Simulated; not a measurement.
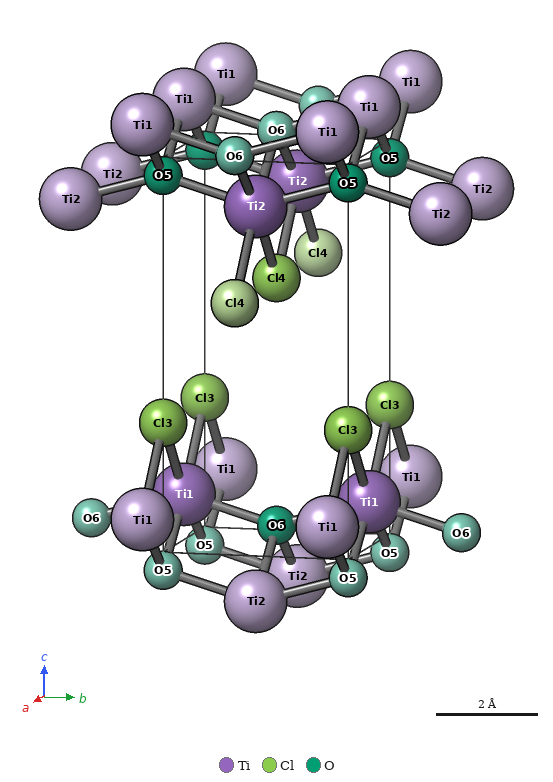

The structure as given in the input (ball-and-stick view of the cell of the calculation, set on other vectors, seen slightly off an axis; neighbours outside the cell are drawn fainter; atoms are numbered from 1 in the order of the input). Near neighbours in the crystal (not all of them lie inside the picture): Ti has 2 Cl at 2.37 Å and 4 O at 1.98 to 2.09 Å; Cl has 2 Ti at 2.37 Å; O has 4 Ti at 1.98 to 2.09 Å.

## What a change does: single-point calculation on TiClO

System: TiClO (Pmmn, 6 atoms in the cell).
Method of the first run: DFT with PBE, PAW plane waves, no spin polarisation.

The structure is a generated one, with these elements put on the sites of a known structure type; it need not be a known phase. Text and figures count atoms from 1; the logs count them from 0 in places.

**The input, the first run**
```yaml
crystal:
  lattice:
    - [3.799447, 0.0, 0.0]
    - [0.0, 3.316977, 0.0]
    - [0.0, 0.0, 7.950694]
  atoms:
    - { symbol: Ti, position: [0.0, 0.5, 0.1148] }
    - { symbol: Ti, position: [0.5, 0.0, 0.8852] }
    - { symbol: Cl, position: [0.0, 0.0, 0.3279] }
    - { symbol: Cl, position: [0.5, 0.5, 0.6721] }
    - { symbol: O, position: [0.0, 0.0, 0.9542] }
    - { symbol: O, position: [0.5, 0.5, 0.0458] }
  symmetry: { tolerance: 0.0003 }
kpoints:
  mp_grid: { grid: [5, 5, 3], shift: [0, 0, 0] }
magnetization:
  spin_polarized: false
scf:
  occupations: { method: fermi_dirac, width: 0.0168 }
hamiltonian:
  pseudopotentials: { kind: paw }
  xc: pbe
basis:
  ecutwfc: 420
output:
  forces: true
  stress: true
  eigenvalues: true
  write_density: true
  write_potential: true
  elf: true
  volumetric_format: npy
```

Command:
```bash
dft run input.yaml --threads 1 --pin off --max-ram 2560MiB --backend cpu --events-out ev --progress --plain --runs-dir out
```

Hardware: 1 thread of Arm Neoverse V2, 24 GiB of memory available, shared host.

**Output, shortened to warnings, some set-up lines, iterations and results (the first run)**
```
Basis set: ecut = 420 eV, 1969 PW (Γ), exchange–correlation on 54×48×108 points (8 copies of the dense FFT grid, shifted against one another)
Symmetry: 8 space group operations
k-points: 18 of 75
Initial density: superposition of atomic densities (neutral atoms: chi_scale 0, normalization atom), corrected by the library's trained network
[...]
SCF iter   1: F=—  HF=-8301.673764 eV  |F-HF|=—  |Δ(HF+E_count)|=         —  Δρ=7.90e-3  dr2=2.97e-2  ethr=1.77e-3  ⟨swp⟩=6.5  Hψ=2452  notcnv=0
SCF iter   2: F=—  HF=-8301.674905 eV  |F-HF|=—  |Δ(HF+E_count)|=   1.14e-3  Δρ=5.87e-3  dr2=1.37e-2  ethr=5.94e-5  ⟨swp⟩=2.1  Hψ=1216  notcnv=0  defer=3
SCF iter   3: F=—  HF=-8301.671273 eV  |F-HF|=—  |Δ(HF+E_count)|=   3.63e-3  Δρ=1.96e-3  dr2=2.96e-3  ethr=2.75e-5  ⟨swp⟩=2.9  Hψ=1079  notcnv=0  defer=3
SCF iter   4: F=—  HF=-8301.670754 eV  |F-HF|=—  |Δ(HF+E_count)|=   5.19e-4  Δρ=4.86e-4  dr2=4.30e-4  ethr=5.92e-6  ⟨swp⟩=1.8  Hψ=580  notcnv=0  defer=3
SCF iter   5: F=—  HF=-8301.670681 eV  |F-HF|=—  |Δ(HF+E_count)|=   7.34e-5  Δρ=1.77e-4  dr2=6.38e-5  ethr=8.61e-7  ⟨swp⟩=2.2  Hψ=742  notcnv=0  defer=3
SCF iter   6: F=—  HF=-8301.670646 eV  |F-HF|=—  |Δ(HF+E_count)|=   3.51e-5  Δρ=7.62e-5  dr2=6.51e-6  ethr=1.28e-7  ⟨swp⟩=2.1  Hψ=770  notcnv=0  defer=3
SCF iter   7: F=—  HF=-8301.670646 eV  |F-HF|=—  |Δ(HF+E_count)|=   1.35e-8  Δρ=3.34e-5  dr2=1.34e-6  ethr=1.30e-8  ⟨swp⟩=2.2  Hψ=847  notcnv=0  defer=3
SCF iter   8: F=-8301.670645 eV  HF=-8301.670646 eV  |F-HF|=4.78e-8  |Δ(HF+E_count)|=   9.95e-8  Δρ=1.02e-5  dr2=8.27e-8  ethr=2.00e-10  ⟨swp⟩=8.2  Hψ=3962  notcnv=0
SCF 1 converged in 8 iterations: F = -8301.670645 eV  dr2 = 8.27e-8
SCF converged after 8 iterations
Free energy (F): -8301.670645 eV
Harris-Foulkes:  -8301.670646 eV  (|F-HF|=4.78e-8)
Internal energy: -8301.660896 eV  (E = F + TS)
E sigma→0 (E₀):  -8301.665771 eV
Entropy (-TS):   -0.009750 eV (-1.625 meV/atom)
Fermi energy:    8.682490 eV
--- Per-component energies (eV) ---
  E_band       = -509.106336
  E_kinetic    = 1222.474183
  E_local      = -5557.188034  (includes V_loc(G=0)·N_el)
  E_nonlocal   = 167.725707
  E_hartree    = 2370.971112
  E_xc         = -558.776780
  E_vxc        = -679.028832  (∫ρ·V_xc dr)
  E_paw        = -3729.188042  (= ΣΔE_a)
  E_vpaw       = -405.039803  (= ΣTr[D̂ρ^β])
  E_aug_tail   = 0.005410  (compensation charges beyond the density's cutoff)
  E_ewald      = -2217.684451
  E_smearing   = -0.009750  (= −TS)
  E_closure    = 0.000000  (closes the sum)
  Σ components = -8301.670645   (vs F -8301.670645, Δ=0.00e0)
--- Forces (eV/Å), atoms counted from 1 ---
  atom   1  Ti     0.00000000    -0.00000000    -0.35765760
  atom   2  Ti     0.00000000     0.00000000     0.35765760
  atom   3  Cl     0.00000000     0.00000000     0.55400653
  atom   4  Cl     0.00000000    -0.00000000    -0.55400653
  atom   5  O      0.00000000    -0.00000000    -0.75806853
  atom   6  O      0.00000000     0.00000000     0.75806853
  max |Σ_I F_I| component: 0.00e0 eV/Å
--- Stress (GPa, compression-positive) ---
        4.374025       0.000000      -0.000000
        0.000000       3.248562       0.000000
       -0.000000       0.000000       6.050655
  P = ⅓ Tr σ = 4.5577 GPa (45.577 kbar)
```

The input of the second run differs as follows (lines with − go, lines with + come):
```diff
-  mp_grid: { grid: [5, 5, 3], shift: [0, 0, 0] }
+  mp_grid: { grid: [5, 5, 3], shift: [0.5, 0.5, 0.5] }
-  occupations: { method: fermi_dirac, width: 0.0168 }
+  occupations: { method: tetrahedron }
-  write_density: true
-  write_potential: true
-  elf: true
-  volumetric_format: npy
```

Predict how the results change.

The energy of the second run (smearing taken to zero) is 0.5 meV per atom lower, the joint effect of these numerical settings, which can't be told apart here. The largest force goes from 0.758 to 1.056 eV/Å. The SCF takes 9 iterations against 8.

**Output, shortened to warnings, some set-up lines, iterations and results (the second run)**
```
Warning: output.forces, output.stress, relax.cell or npt_langevin: where a Kohn–Sham band that disperses or a degenerate level is filled in part under the method tetrahedron, the forces or the stress that this run publishes need not agree with its energy (scf.occupations.method in the input reference, under Limitations); prefer a smearing scheme for the forces or the stress
Basis set: ecut = 420 eV, 1969 PW (Γ), exchange–correlation on 54×48×108 points (8 copies of the dense FFT grid, shifted against one another)
Symmetry: 8 space group operations
k-points: 18 of 75
Initial density: superposition of atomic densities (neutral atoms: chi_scale 0, normalization atom), corrected by the library's trained network
[...]
SCF iter   1: F=—  HF=-8301.668434 eV  |F-HF|=—  |Δ(HF+E_count)|=         —  Δρ=5.78e-3  dr2=1.53e-2  ethr=1.77e-3  ⟨swp⟩=6.1  Hψ=2515  notcnv=0
SCF iter   2: F=—  HF=-8301.668156 eV  |F-HF|=—  |Δ(HF+E_count)|=   2.78e-4  Δρ=2.95e-3  dr2=5.18e-3  ethr=3.06e-5  ⟨swp⟩=2.0  Hψ=792  notcnv=0  defer=30
SCF iter   3: F=—  HF=-8301.669062 eV  |F-HF|=—  |Δ(HF+E_count)|=   9.05e-4  Δρ=8.39e-4  dr2=1.38e-3  ethr=1.04e-5  ⟨swp⟩=2.1  Hψ=809  notcnv=0  defer=30
SCF iter   4: F=—  HF=-8301.668969 eV  |F-HF|=—  |Δ(HF+E_count)|=   9.25e-5  Δρ=4.19e-4  dr2=5.47e-4  ethr=2.77e-6  ⟨swp⟩=2.0  Hψ=870  notcnv=0  defer=30
SCF iter   5: F=—  HF=-8301.668884 eV  |F-HF|=—  |Δ(HF+E_count)|=   8.46e-5  Δρ=1.90e-4  dr2=1.63e-4  ethr=1.09e-6  ⟨swp⟩=2.1  Hψ=852  notcnv=0  defer=30
SCF iter   6: F=—  HF=-8301.668854 eV  |F-HF|=—  |Δ(HF+E_count)|=   3.06e-5  Δρ=8.81e-5  dr2=1.91e-5  ethr=3.26e-7  ⟨swp⟩=2.0  Hψ=852  notcnv=0  defer=30
SCF iter   7: F=—  HF=-8301.668829 eV  |F-HF|=—  |Δ(HF+E_count)|=   2.50e-5  Δρ=3.57e-5  dr2=1.81e-6  ethr=3.82e-8  ⟨swp⟩=2.1  Hψ=825  notcnv=0  defer=30
SCF iter   8: F=—  HF=-8301.668833 eV  |F-HF|=—  |Δ(HF+E_count)|=   3.95e-6  Δρ=1.18e-5  dr2=2.89e-7  ethr=3.61e-9  ⟨swp⟩=2.4  Hψ=936  notcnv=0  defer=30
SCF iter   9: F=-8301.668832 eV  HF=-8301.668832 eV  |F-HF|=3.34e-9  |Δ(HF+E_count)|=   6.07e-7  Δρ=4.24e-6  dr2=2.41e-8  ethr=2.00e-10  ⟨swp⟩=6.9  Hψ=2115  notcnv=0
SCF 1 converged in 9 iterations: F = -8301.668832 eV  dr2 = 2.41e-8
SCF converged after 9 iterations
Stability not checked: this state was not tested for a lower state beside it, because cold or Methfessel-Paxton smearing, or corrected tetrahedra, fill the levels in a way that the test cannot read (fill_not_monotonic; see scf.lower_state_search)
Free energy (F): -8301.668832 eV
Harris-Foulkes:  -8301.668832 eV  (|F-HF|=3.34e-9)
Internal energy: -8301.648921 eV  (E = F + TS)
E sigma→0 (E₀):  -8301.668832 eV
Entropy (-TS):   -0.019911 eV (-3.318 meV/atom)
Fermi energy:    8.657388 eV
--- Per-component energies (eV) ---
  E_band       = -509.429886
  E_kinetic    = 1222.554597
  E_local      = -5556.840817  (includes V_loc(G=0)·N_el)
  E_nonlocal   = 167.663257
  E_hartree    = 2370.625570
  E_xc         = -558.801704
  E_vxc        = -679.060659  (∫ρ·V_xc dr)
  E_paw        = -3729.170785  (= ΣΔE_a)
  E_vpaw       = -405.000859  (= ΣTr[D̂ρ^β])
  E_aug_tail   = 0.005410  (compensation charges beyond the density's cutoff)
  E_ewald      = -2217.684451
  E_smearing   = -0.019911  (= −TS)
  E_closure    = 0.000000  (closes the sum)
  Σ components = -8301.668832   (vs F -8301.668832, Δ=0.00e0)
--- Forces (eV/Å), atoms counted from 1 ---
  atom   1  Ti     0.00000000    -0.00000000    -0.18367354
  atom   2  Ti     0.00000000     0.00000000     0.18367354
  atom   3  Cl     0.00000000     0.00000000     0.54646242
  atom   4  Cl     0.00000000    -0.00000000    -0.54646242
  atom   5  O      0.00000000    -0.00000000    -1.05619133
  atom   6  O      0.00000000     0.00000000     1.05619133
  max |Σ_I F_I| component: 2.22e-16 eV/Å
--- Stress (GPa, compression-positive) ---
        3.435839       0.000000      -0.000000
        0.000000       3.625644       0.000000
       -0.000000       0.000000       6.848555
  P = ⅓ Tr σ = 4.6367 GPa (46.367 kbar)
```

**The two runs side by side**

```csv
quantity,the first run,the second run
outcome,converged,converged
free energy per atom (eV),−1383.6118,−1383.6115
"energy per atom, smearing taken to zero (eV)",−1383.6110,−1383.6115
pressure (GPa),4.56,4.64
largest force (eV/Å),0.758,1.056
SCF iterations,8,9
irreducible k-points,18,18
plane waves at Γ,1969,1969
wall time (shared host),4 s,3 s
```

For the second run: Warnings: forces and stress from tetrahedron occupations may miss the slope of the energy.
